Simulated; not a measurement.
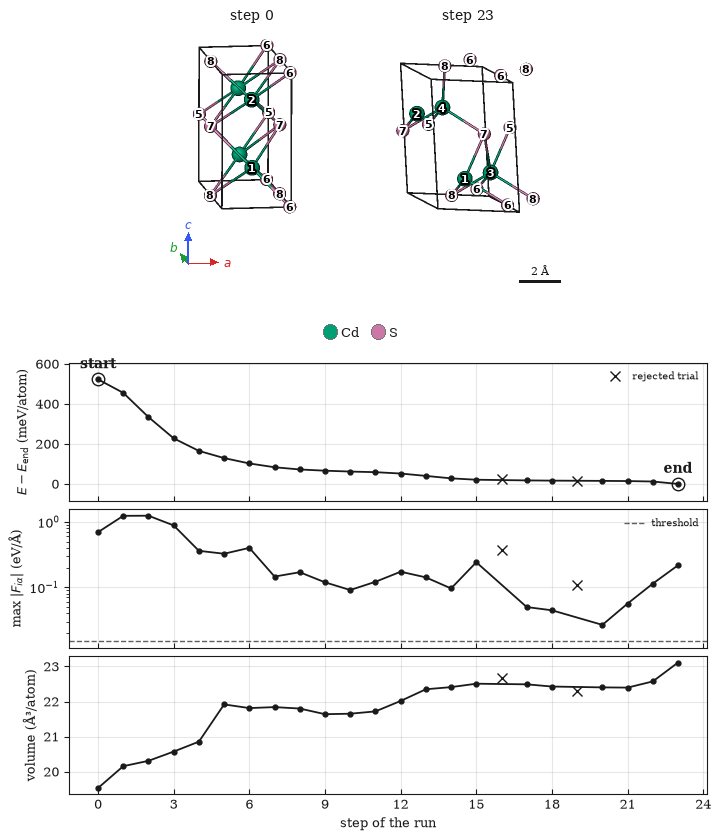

First and last geometry of a relaxation of crystalline CdS (built on the CuAu (L1_0)_123 type) (coarse preliminary run), with the history of the run. A ball-and-stick model of the cell of the calculation, seen slightly off an axis.

Level of theory: DFT PBE, scalar-relativistic, plane waves, PAW.

The input:
```yaml
crystal:
  lattice:
    - [-0.01930797, -0.0172922882, 3.484904025]
    - [6.5632676504, -0.0543204952, -0.03861594]
    - [-0.0543204952, 6.8328738075, -0.0345845763]
  atoms:
    - { symbol: Cd, position: [0.5195679082, 0.2522726217, 0.2472181916] }
    - { symbol: Cd, position: [0.508566374, 0.2483553288, 0.7560021146] }
    - { symbol: Cd, position: [0.5078219545, 0.761785139, 0.2427599346] }
    - { symbol: Cd, position: [0.4808600451, 0.7467635931, 0.7403705024] }
    - { symbol: S, position: [0.000402235, -0.0173559756, 0.5053162735] }
    - { symbol: S, position: [-0.0196082245, 0.0045671329, 0.0007123886] }
    - { symbol: S, position: [-0.0007581994, 0.4967149257, 0.5122663686] }
    - { symbol: S, position: [0.0031479071, 0.5068972345, -0.0046457738] }
basis:
  ecutwfc: 420
kpoints:
  mp_grid: { grid: [8, 4, 4] }
hamiltonian:
  xc: pbe
scf:
  occupations: { method: gaussian, width: 0.1 }
output:
  forces: true
  stress: true
  eigenvalues: true
relax:
  adjacent_minimum: "off"
  f_tol: 0.015
  max_steps: 120
  cell: { stress_tol: 0.15 }
```

Launched with:
```bash
dft run input.yaml --threads 1 --pin off --max-ram 2560MiB --backend cpu --events-out ev --progress --plain --runs-dir out
```

Question: What do the curves and the structures tell?

Answer: The run was cut off at its time limit before the relaxation converged, so the last structure is only a point on the way. The energy falls by 523 meV per atom in 21 accepted moves (23 points after the start). The largest force component goes from 0.7 to 0.22 eV/Å. The pressure goes from 1.35 to 0.69 GPa. The line search rejected the trial steps at points 16, 19 of the run, counted from 0. The atom that moves furthest relative to the cell is Cd2 (2.56 Å roughly along −a). Largest moves by element: Cd 2.56 Å, S 1.57 Å. The drawn cell changes as follows: a 3.485 → 4.088 Å (+17.3 %), b 6.564 → 6.881 Å (+4.8 %), c 6.833 → 6.817 Å (−0.2 %), α 90.9° → 101.5°, β 90.6° → 97.6°, γ 90.7° → 95.2°; the volume changes by +18.3 %. Some distances before and after: Cd2–S8 2.883 → 6.441 Å, Cd2–S5 2.991 → 6.315 Å, Cd2–S5 (another image) 5.755 → 2.629 Å, Cd3–S7 3.108 → 5.829 Å. New near contacts form: Cd2–S5 (another periodic image) (5.75 → 2.63 Å). Near contacts open: Cd1–S8 (2.95 → 4.62 Å), Cd2–S5 (2.99 → 6.31 Å), Cd2–S6 (2.86 → 4.66 Å), Cd2–S7 (2.90 → 4.50 Å). Among the angles between lasting bonds that change: Cd2–S5–Cd3 174.5° → 103.9°, Cd2–S5–Cd4 69.3° → 108.7°, S6–Cd2–S7 104.6° → 144.0°. The space group stays P1 (No. 1).

```tsv
step	E − E(0), meV/atom	largest force component, eV/Å	pressure, GPa	volume, Å³/atom	note
0	0.00	0.6979	1.35	19.533	
1	-67.46	1.2412	-0.55	20.157	
2	-188.63	1.2465	-0.55	20.309	
3	-294.95	0.8853	0.15	20.573	
4	-357.75	0.3620	1.51	20.856	
5	-393.70	0.3267	-0.17	21.918	
6	-420.46	0.4019	0.36	21.814	
7	-439.49	0.1462	-0.29	21.842	
8	-450.63	0.1704	0.02	21.801	
9	-456.65	0.1194	0.11	21.639	
10	-461.01	0.0910	0.07	21.653	
11	-464.08	0.1216	0.38	21.719	
12	-470.88	0.1735	0.24	22.017	
13	-482.75	0.1421	-0.35	22.350	
14	-494.96	0.0962	-0.10	22.412	
15	-501.87	0.2420	0.10	22.509	
16	-498.17	0.3786	-0.47	22.662	rejected
17	-505.25	0.0500	0.03	22.491	
18	-506.36	0.0446	-0.04	22.428	
19	-506.16	0.1073	0.18	22.288	rejected
20	-507.64	0.0267	-0.02	22.404	
21	-508.49	0.0565	0.11	22.398	
22	-510.78	0.1141	0.39	22.574	
23	-522.96	0.2178	0.69	23.113
```

The PBE cell relaxation behind this (8 atoms in its input) was stopped at its time limit after 13 min of wall time on one thread of Intel Xeon 6975P-C (Granite Rapids), with a peak memory of 0.75 GiB. The host was shared with other jobs. The program was a development build.
